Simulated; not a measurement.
```
La Fe O As Li
1.0
    -4.01964    4.01964    0.00000
    -4.01964   -4.01964    0.00000
     0.00000    0.00000    9.17974
La Fe O As Li
4 4 4 4 1
Direct
  0.24933 0.25011 0.14480
  0.74932 0.75009 0.14476
  0.24924 0.75015 0.88940
  0.74930 0.25011 0.86666
  0.96850 0.03045 0.49331
  0.52980 0.47057 0.49329
  0.52497 0.02569 0.48334
  0.97315 0.47557 0.48335
  0.99804 0.00145 0.00685
  0.50059 0.49876 0.00680
  0.50082 0.00171 0.00680
  0.99782 0.49855 0.00682
  0.24909 0.25061 0.65609
  0.74905 0.75059 0.65686
  0.74915 0.25053 0.30833
  0.24908 0.75062 0.34307
  0.24929 0.75042 0.60539
```

The SCF solution may not be the lowest one; spin-polarised.

Computed with an electronic-structure code, DFT r2SCAN, scalar-relativistic, plane waves, PAW.

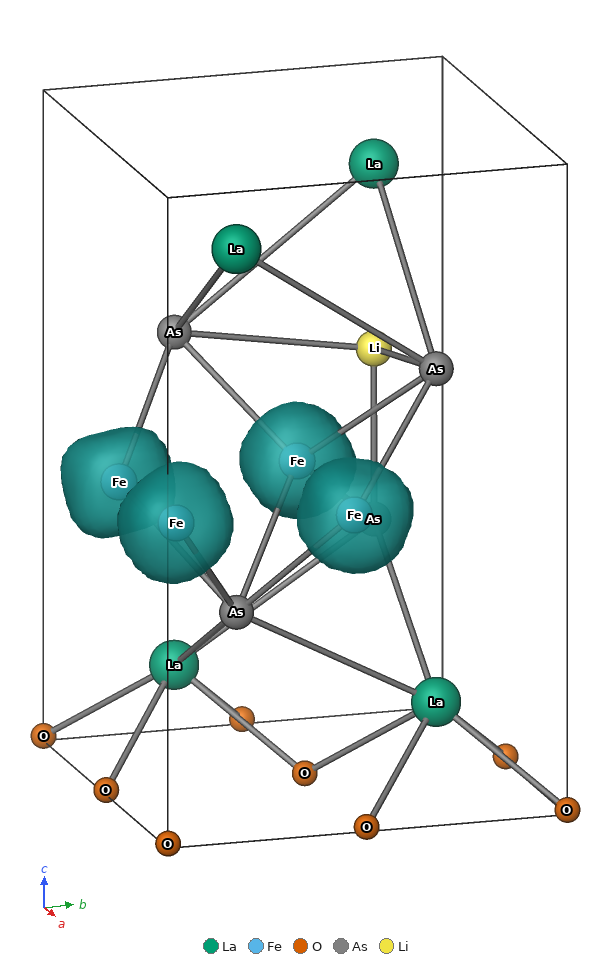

LiLa4Fe4As4O4 (cell with a defect). Isosurfaces of the magnetisation density (up minus down) at +0.3 (teal) and −0.3 e/Å³ (pink), seen slightly off an axis. Sticks mark near contacts.

**Where is the spin, and how is it ordered?**

The largest spin moments sit on Fe: +3.0 μB (×4) in one cell of 17 atoms, with smaller moments on other sites: As (up to +0.06 μB): parallel moments (a ferromagnetic arrangement) in this solution. The cell of the calculation (17 atoms) carries 13.3 μB of net spin moment. Only one sign reaches the isovalue.

The r2SCAN relaxation behind this (17 atoms in its input) took 12 min of wall time on 8 threads of Intel Xeon 6975P-C (Granite Rapids), with a peak memory of 5.1 GiB. Command: `dft run input.yaml --threads 8 --pin off --max-ram 14336MiB --backend cpu --events-out ev --progress --plain --runs-dir out`. The host was shared with other jobs. The program was a development build.
